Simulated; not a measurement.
Run report: MoSe, single-point calculation

- system: MoSe (Fm-3m, 2 atoms in the cell)
- method: DFT PBEsol, scalar-relativistic, plane waves, PAW, spin-polarised

The structure was built on a prototype by a generator; it need not be a known phase. It belongs to a series of runs on one base structure; here: volume fm: 1.18 V/V0. Figures and captions count atoms from 1; the log counts them from 0 in places.

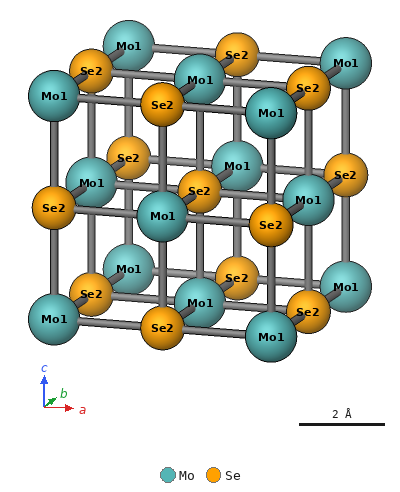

The structure as given in the input (ball-and-stick view of the cell 4 times as large as that of the calculation, set on its symmetry axes, seen slightly off an axis; atoms are numbered from 1 in the order of the input). An atom can appear more than once, as a periodic image. Near neighbours in the periodic cell (some may lie outside the picture): Mo has 6 Se at 2.72 Å; Se has 6 Mo at 2.72 Å.

**The input**
```yaml
crystal:
  lattice:
    - [0.0, 2.7209018999, 2.7209018999]
    - [2.7209018999, 0.0, 2.7209018999]
    - [2.7209018999, 2.7209018999, 0.0]
  atoms:
    - { symbol: Mo, position: [0.0, 0.0, 0.0], spin: 3.5 }
    - { symbol: Se, position: [0.5, 0.5, 0.5] }
basis:
  ecutwfc: 420
kpoints:
  mp_grid: { grid: [14, 14, 14] }
hamiltonian:
  xc: pbesol
scf:
  occupations: { method: gaussian, width: 0.1 }
  lower_state_search: "off"
output:
  forces: true
  stress: true
  eigenvalues: true
  populations: true
  write_density: true
  write_potential: true
  elf: true
  volumetric_format: npy
magnetization:
  spin_polarized: true
```

Command:
```bash
dft run input.yaml --threads 1 --pin off --max-ram 2560MiB --backend cpu --events-out ev --progress --plain --runs-dir out
```

**What the program printed**
```
Engine: dft, x86_64-unknown-linux-gnu
Pseudopotentials: kind: paw
Pseudopotential: Mo, paw, valence charge 14, recommended cutoff 420 eV (normal), Mo.paw
Pseudopotential: Se, paw, valence charge 16, recommended cutoff 420 eV (normal), Se.paw
Functional definition: PBEsol
  exchange = pbesol_x
  correlation = pbesol_c
Crystal: 2 atoms, lattice volume = 40.287 Å³
Basis set: ecut = 420 eV, 749 PW (Γ), exchange–correlation on 54×54×54 points (8 copies of the dense FFT grid, shifted against one another)
Bands: 21, of which v1, the nominal top of the filled ones, is band 15 counted from 1 (14 counted from 0)
Symmetry: 48 space group operations
Space group: Fm-3m (ITA 225), of the structure as read, at distance tolerance 3.4e-5 Å
Magnetic group: BNS 225.116 (UNI 1618), of the structure as read, at distance tolerance 3.4e-5 Å
k-points: 104 of 2744
Non-local potential: Mo, projectors of the file, l = 0: 3, l = 1: 2, l = 2: 2, l = 3: 1
Non-local potential: Se, projectors of the file, l = 0: 2, l = 1: 2, l = 2: 3, l = 3: 1
PAW form: soft (Blöchl's): semilocal exchange-correlation on the pseudo side does not see the compensation charge
PAW frozen core: Mo, regenerated for the run's functional, and the local potential with it (the file was generated under x = pbe(κ = 0.804, μ = 0.2195149727645171), c = pbe(β = 0.06672455060314922))
PAW frozen core: Se, regenerated for the run's functional, and the local potential with it (the file was generated under x = pbe(κ = 0.804, μ = 0.2195149727645171), c = pbe(β = 0.06672455060314922))
PAW one-centre angular grid: Mo, 590 points (default); XC on 64 Gauss nodes
PAW one-centre angular grid: Se, 590 points (default); XC on 64 Gauss nodes
Initial density: superposition of atomic densities (chi_scale 0.1, normalization cell)
Starting moments: Σ|m| = 3.5 μB on 1 of 2 sites
Initial wavefunctions: pseudopotential atomic-orbital guess
Functional: x = pbesol(κ = 0.804, μ = 0.12345679012345678), c = pbesol(β = 0.046)
SCF iter   1: F=—  HF=-10320.746113 eV  |F-HF|=—  |Δ(HF+E_count)|=         —  Δρ=4.31e-2 (↑4.31e-2 ↓1.64e-2)  dr2=1.69e0  dr2_m=1.36e-1  M=2.754 μB ∫|m|=2.785 μB  β_m=0.30  ethr=3.10e-3  ⟨swp⟩=5.5  Hψ=19933  notcnv=0
preconditioner: auto → Kerker (q_TF=auto, 2.597 Å⁻¹)  [metal: Δε(μ)=0.010 eV  Ē_g=9.453 eV  σ=0.100 eV  W_gap=0.06  n_scr=14 (ndim 8)  ℏωp=20.3 eV  f_vac=0.000  D(μ)=2.48/eV (n_scr^D=26)]
spin=Collinear: Kerker preconditioning applied to the charge; magnetization (m = ρ↑ − ρ↓) channel mixes plain (no charge-response kernel on spin).
SCF iter   2: F=—  HF=-10320.490193 eV  |F-HF|=—  |Δ(HF+E_count)|=   2.56e-1  Δρ=2.97e-2 (↑2.97e-2 ↓1.13e-2)  dr2=6.11e-1  dr2_m=8.19e-2  M=2.835 μB ∫|m|=2.873 μB  β_m=0.30  ethr=3.10e-3  ⟨swp⟩=2.0  Hψ=6921  notcnv=0  defer=239
Mixer restart at iter 2: flushing history
spin-set hold released at iteration 2 (the charge has settled, or the pull on large starting moments outlasts its swing): the magnetisation degrees of freedom join the quasi-Newton model from the next iteration; the mixer history was flushed
SCF iter   3: F=—  HF=-10320.421653 eV  |F-HF|=—  |Δ(HF+E_count)|=   6.85e-2  Δρ=2.04e-2 (↑2.04e-2 ↓8.33e-3)  dr2=2.45e-1  dr2_m=4.12e-2  M=2.811 μB ∫|m|=2.848 μB  β_m=0.58  ethr=2.04e-3  ⟨swp⟩=2.0  Hψ=4791  notcnv=0  defer=245
SCF iter   4: F=—  HF=-10320.400538 eV  |F-HF|=—  |Δ(HF+E_count)|=   2.11e-2  Δρ=4.01e-3 (↑4.01e-3 ↓3.16e-3)  dr2=3.95e-3  dr2_m=2.67e-3  M=2.717 μB ∫|m|=2.746 μB  β_m=0.78  ethr=8.17e-4  ⟨swp⟩=2.0  Hψ=6125  notcnv=0  defer=249
SCF iter   5: F=—  HF=-10320.404803 eV  |F-HF|=—  |Δ(HF+E_count)|=   4.27e-3  Δρ=1.02e-3 (↑1.02e-3 ↓7.94e-4)  dr2=3.22e-4  dr2_m=2.33e-4  M=2.670 μB ∫|m|=2.692 μB  β_m=0.75  ethr=1.32e-5  ⟨swp⟩=2.2  Hψ=8412  notcnv=0  defer=245
SCF iter   6: F=—  HF=-10320.404809 eV  |F-HF|=—  |Δ(HF+E_count)|=   5.96e-6  Δρ=4.32e-4 (↑4.32e-4 ↓2.85e-4)  dr2=3.94e-5  dr2_m=3.81e-5  M=2.660 μB ∫|m|=2.680 μB  β_m=0.85  ethr=1.07e-6  ⟨swp⟩=2.0  Hψ=7068  notcnv=0  defer=245
SCF iter   7: F=—  HF=-10320.404834 eV  |F-HF|=—  |Δ(HF+E_count)|=   2.44e-5  Δρ=1.46e-4 (↑8.55e-5 ↓1.46e-4)  dr2=9.43e-6  dr2_m=3.91e-6  M=2.655 μB ∫|m|=2.674 μB  β_m=0.93  ethr=1.31e-7  ⟨swp⟩=2.0  Hψ=7205  notcnv=0  defer=245
SCF iter   8: F=—  HF=-10320.404837 eV  |F-HF|=—  |Δ(HF+E_count)|=   3.51e-6  Δρ=2.60e-5 (↑2.60e-5 ↓2.04e-5)  dr2=2.78e-7  dr2_m=1.12e-7  M=2.653 μB ∫|m|=2.671 μB  β_m=0.96  ethr=3.14e-8  ⟨swp⟩=2.5  Hψ=6273  notcnv=0  defer=245
SCF iter   9: F=-10320.404838 eV  HF=-10320.404838 eV  |F-HF|=2.07e-10  |Δ(HF+E_count)|=   2.22e-7  Δρ=4.06e-6 (↑3.97e-6 ↓4.06e-6)  dr2=2.16e-8  dr2_m=1.75e-9  M=2.653 μB ∫|m|=2.671 μB  ethr=3.33e-10  ⟨swp⟩=10.5  Hψ=27744  notcnv=0
SCF 1 converged in 9 iterations: F = -10320.404838 eV  dr2 = 2.16e-8
  greatest PAW one-centre occupation: 1.000 electrons in one spin orbital (limit 2), on the Se atom at site 1 (counted from 0), in its partial waves of l = 2
SCF converged after 9 iterations
Magnetization: 2.6526 μB (16.3263 up, 13.6737 down)
Absolute magnetization: 2.6694 μB (∫|ρ↑−ρ↓|, with the PAW one-centre terms)
Spin contamination: 0.0175 ħ² per cell (⟨S²⟩ above its minimum at these occupations)
Per-site moments (μB) at R_I (Å): [(2.0748327595126552, 1.12237203370875), (0.024544205249608403, 1.12237203370875)]
Free energy (F): -10320.404838 eV
Harris-Foulkes:  -10320.404838 eV  (|F-HF|=2.07e-10)
Internal energy: -10320.396876 eV  (E = F + TS)
E sigma→0 (E₀):  -10320.400857 eV
Entropy (-TS):   -0.007961 eV (-3.981 meV/atom)
Fermi energy:    14.014387 eV
--- Per-component energies (eV) ---
  E_band       = -461.445478
  E_kinetic    = 558.868891
  E_local      = -3181.278830  (includes V_loc(G=0)·N_el)
  E_nonlocal   = -442.874310
  E_hartree    = 1429.331686
  E_xc         = -283.713039
  E_vxc        = -323.994692  (∫ρ·V_xc dr)
  E_paw        = -5014.181406  (= ΣΔE_a)
  E_vpaw       = 69.169067  (= ΣTr[D̂ρ^β])
  E_aug_tail   = -0.000561  (compensation charges beyond the density's cutoff)
  E_ewald      = -3387.767056
  E_core_change = 1.217750  (= ΣΔE_core)
  E_smearing   = -0.007961  (= −TS)
  E_closure    = 0.000000  (closes the sum)
  Σ components = -10320.404838   (vs F -10320.404838, Δ=0.00e0)
--- Forces (eV/Å), atoms counted from 1 ---
  atom   1  Mo    -0.00000000     0.00000000     0.00000000
  atom   2  Se    -0.00000000     0.00000000    -0.00000000
  max |Σ_I F_I| component: 3.62e-30 eV/Å
--- Stress (GPa, compression-positive) ---
       -9.675046      -0.000000      -0.000000
       -0.000000      -9.675046      -0.000000
       -0.000000      -0.000000      -9.675046
  P = ⅓ Tr σ = -9.6750 GPa (-96.750 kbar)
--- Band table (eV; the first three rows and the last of 208) ---
  k-point 0 ↑: bands = ["-47.6408", "-34.8391", "-34.8391", "-34.8279", "-34.8279", "-34.8279", "-21.8240", "-21.8240", "-21.8240", "-1.1787", "11.8338", "11.8338", "11.8338", "11.8478", "11.8478", "11.8478", "12.2579", "12.2579", "15.4772", "21.8925", "24.9885"]
  k-point 1 ↑: bands = ["-47.6406", "-34.8391", "-34.8391", "-34.8279", "-34.8279", "-34.8279", "-21.8273", "-21.8242", "-21.8242", "-1.1284", "11.0674", "11.2038", "11.2038", "11.9410", "11.9410", "12.2627", "12.9307", "12.9307", "15.8847", "21.9079", "24.5786"]
  k-point 2 ↑: bands = ["-47.6401", "-34.8391", "-34.8391", "-34.8279", "-34.8279", "-34.8279", "-21.8366", "-21.8250", "-21.8250", "-0.9830", "10.0778", "10.5244", "10.5244", "12.1000", "12.1000", "12.4866", "13.8477", "13.8477", "16.7902", "21.7289", "24.0271"]
  k-point 103 ↓: bands = ["-46.1789", "-34.8340", "-34.8335", "-34.8268", "-34.8266", "-34.8262", "-20.2659", "-20.2581", "-20.2448", "0.0774", "8.8976", "9.2062", "9.2482", "14.1876", "14.9422", "15.1869", "15.5288", "15.6952", "20.2969", "22.2991", "22.3272"]
--- Löwdin populations: 2 sites ---
  site symbol       q [e]    m [muB]
     0     Mo     13.7376     2.6316
     1     Se     16.1676     0.0075
  spilling = 0.003159 (of n_electrons = 30.000000)
```

**File populations.tsv**
```
# site	symbol	l	j	q_up	q_dn
# orbitals = lowdin
# n_electrons = 30.000000
# spilling = 0.003159
0	Mo	0_4S	-	0.991793	0.991529
0	Mo	0_5S	-	0.295054	0.210527
0	Mo	1_4P	-	2.996823	2.996794
0	Mo	2_4D	-	3.900918	1.354154
1	Se	0_4S	-	0.872375	0.855475
1	Se	1_4P	-	2.215262	2.224724
1	Se	2_3D	-	4.999922	4.999866
```

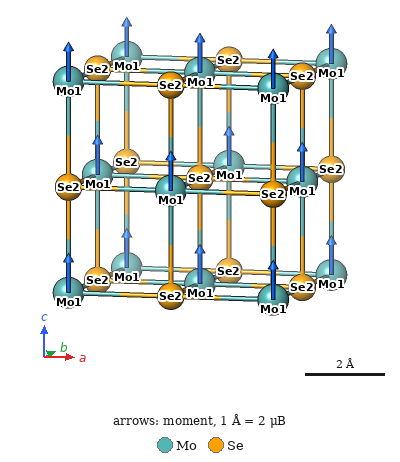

Magnetic moments of the sites as blue arrows (ball-and-stick view of the cell 4 times as large as that of the calculation, set on its symmetry axes, seen slightly off an axis; atoms are numbered from 1 in the order of the input); small moments hardly show. The run is collinear, so the axis drawn is arbitrary. Site moments: Mo1 (2.07 μB). They are counted near the atoms and needn't add up to the moment of the cell.

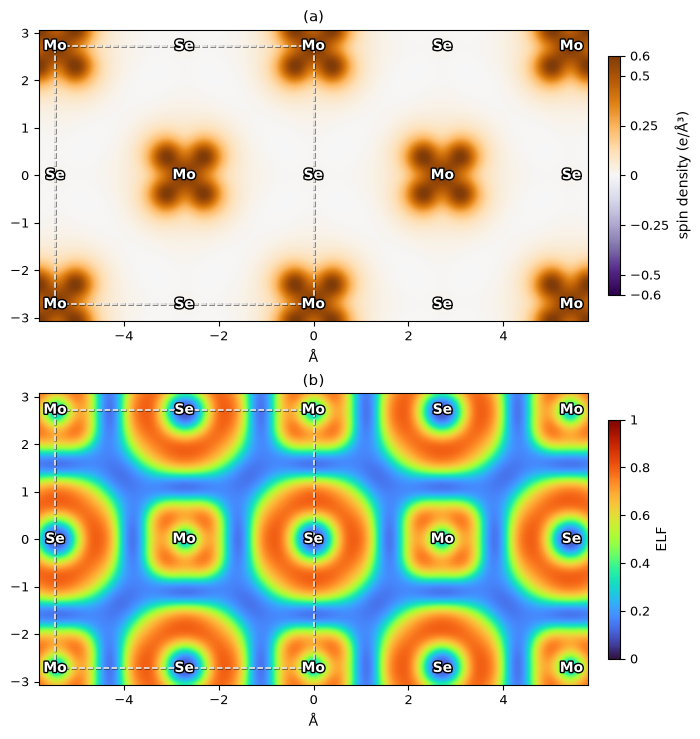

(a) spin density (up minus down); (b) ELF on the (001) plane of the conventional cell. The section cuts through Mo and Se sites. Mo–Se (2.72 Å): the ELF is about 0.35 at the midpoint. The strong features right at Mo lie inside the PAW spheres (semicore, d or f shells) and say nothing about bonding. The cell of the calculation (2 atoms) carries 2.7 μB net. The fields are those of the smooth PAW valence density.

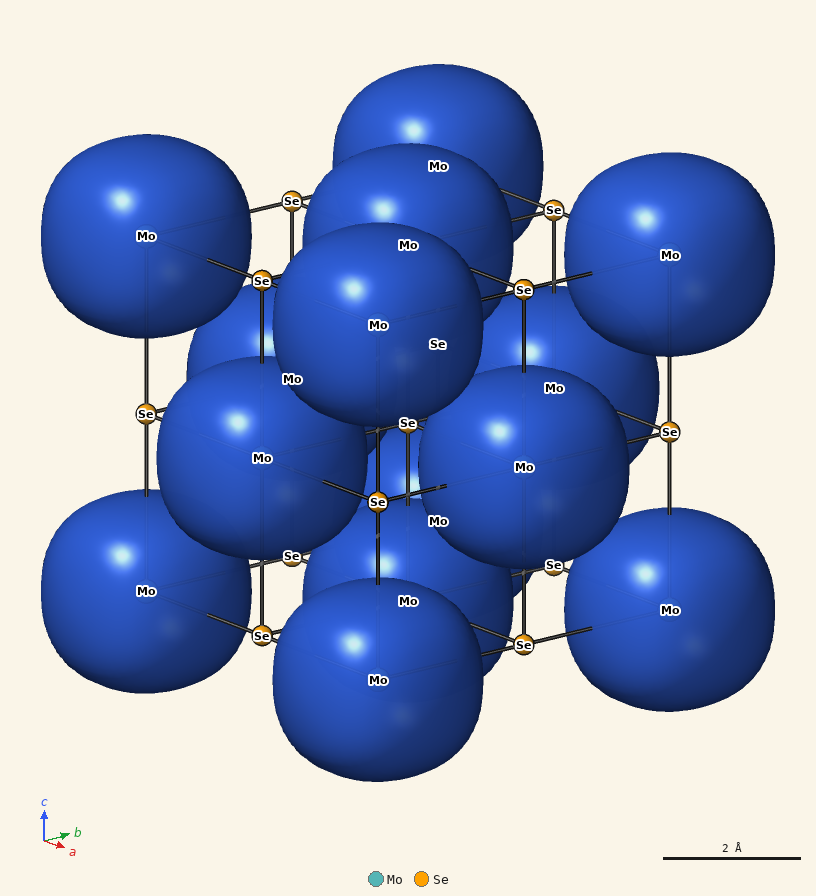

Isosurface of the spin density (up minus down) at +0.03 e/Å³ (blue), seen at an oblique angle. Sticks mark near contacts. The outline is the cell set on symmetry axes. The cell of the calculation (2 atoms) carries 2.7 μB net.

**Results in brief**

| quantity | value |
| --- | --- |
| outcome | converged |
| space group (tolerance 0.01 Å) | Fm-3m (225) |
| electrons treated | 30 |
| free energy | −10320.4048 eV |
| Fermi energy | 14.014 eV |
| gap on the k-point mesh | none (metallic) |
| net moment of the cell | 2.65 μB |
| integrated absolute moment | 2.67 μB |
| pressure | −9.68 GPa |
| largest force (length of the vector) | under 0.001 eV/Å |
| hardware | 1 thread of Intel Xeon @ 2.50GHz (Skylake/Cascade Lake), 189 GiB of memory available, shared host |
| wall time | 20 s |
| peak memory | 0.45 GiB |

The cell is under a tension of 9.7 GPa at this level, so it is not at its volume of zero pressure.
